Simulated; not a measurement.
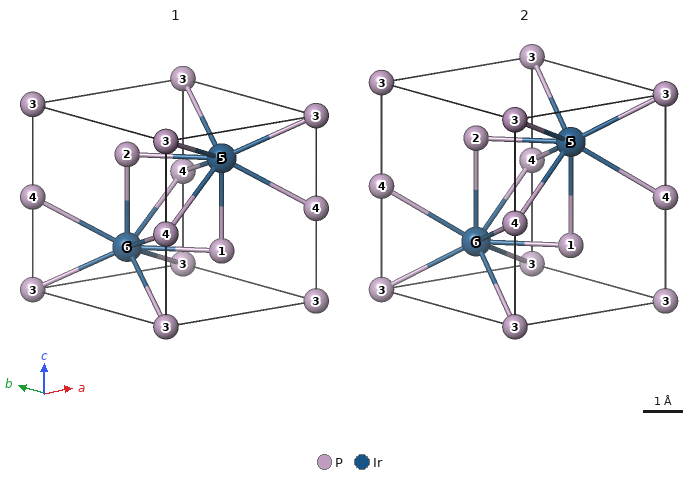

Two geometries of solid P$_{2}$Ir (built on the Cs2Pt-194 type type), drawn at one scale. One is the start of a relaxation, the other its converged end. Style: ball-and-stick. Shown: the cell of the calculation, from a free direction.

Theory: DFT, PBEsol, plane waves, PAW. Set-up: plane-wave cutoff 420 eV; k-point mesh 6 × 6 × 4; occupations fermi dirac; smearing width 0.03 eV; no spin polarisation; cell and atoms relaxed; force threshold 0.01 eV/Å; at most 120 steps.

> Which one is relaxed?

Structure 1 is the relaxed one. After 7 accepted moves (8 points after the start) the energy has fallen by 91.4 meV per atom. All forces vanish by symmetry, so only the cell relaxes. Pressure: −15.48 GPa at the start and −0.01 GPa at the end. The SCF was repeated once at an unchanged geometry on a basis and grid sized afresh for the cell, which shifted the energy by 0.4 meV per atom at most. No atom moves by more than 0.005 Å relative to the cell. The volume changes by −10.8 %, with a = b 4.271 → 4.262 Å (−0.2 %), c 5.808 → 5.199 Å (−10.5 %). Near-neighbour distances that change, for instance: P1–Ir5 2.904 → 2.600 Å, P3–P4 2.904 → 2.600 Å, P3–Ir5 2.861 → 2.783 Å, P1–Ir6 2.466 → 2.461 Å. Among the angles between lasting bonds that change: Ir5–P3–Ir6 83.5° → 80.1°, Ir5–P3–Ir5 96.5° → 99.9°. The space group stays P6_3/mmc (No. 194).

Time and hardware: the PBEsol relaxation behind this (6 atoms in its input) took 14 s (wall time) on 2 threads of Arm Neoverse V1, with a peak memory of 0.38 GiB. The command was `dft run input.yaml --threads 2 --pin off --max-ram 2211MiB --backend cpu --events-out ev --progress --plain --runs-dir out`. The host was shared, and the program was a development build.
